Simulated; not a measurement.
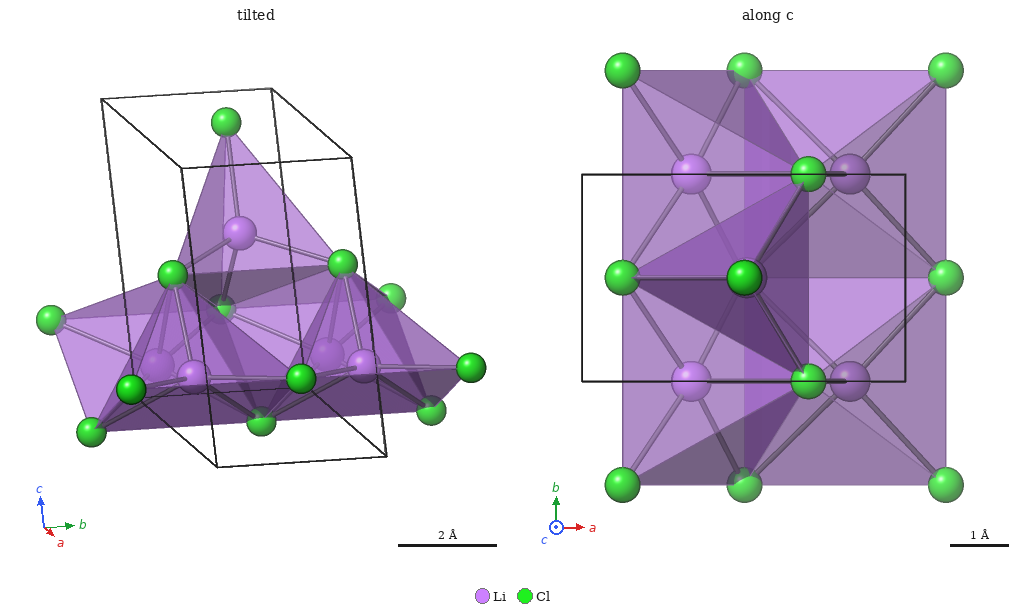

An orthographic polyhedral view of the structure, slightly off an axis and along the c axis. Atoms at the boundary of the conventional unit cell (the box) are drawn once for each face, edge or corner they touch. A few atoms beyond the faces are included.

LiCl, space group Pm (No. 6), a = 6.249 Å, b = 3.601 Å, c = 6.281 Å, α = 90.00°, β = 115.98°, γ = 90.00°. The initial geometry was a structure type filled with these elements by a generator (whether the compound takes this form wasn't checked). Earlier steps of the study may have refined or changed the cell and positions. It went into a calculation with the program.

This one geometry was computed with an electronic-structure code (DFT, plane waves, PAW) at three levels of theory: PBEsol, r2SCAN and PBE.

> How does the band gap change with the level of theory?

PBEsol: a gap of 5.39 eV, direct; PBE: a gap of 5.53 eV, direct; r2SCAN: a gap of 6.19 eV, direct.

> Collect the results in a table.

| level | cutoff (eV) | k-mesh of the run's cell | gap (eV) | pressure (GPa) |
| --- | --- | --- | --- | --- |
| PBEsol | 420 | 4×6×4 | 5.39 | -1.0 |
| r2SCAN | 500 | 4×6×4 | 6.19 | -0.5 |
| PBE | 420 | 4×6×4 | 5.53 | 0.0 |

Gaps are taken on the k-mesh, the band path or extra points of each run.

Wall time of the runs with 6 atoms in the input: PBE single point, 1.7 min; PBEsol single point, 1.7 min; r2SCAN single point, 3.1 min. They ran on one thread of Arm Neoverse V1. This isn't a like-for-like benchmark. The hosts were shared, so the times are rough. The program was a development build.
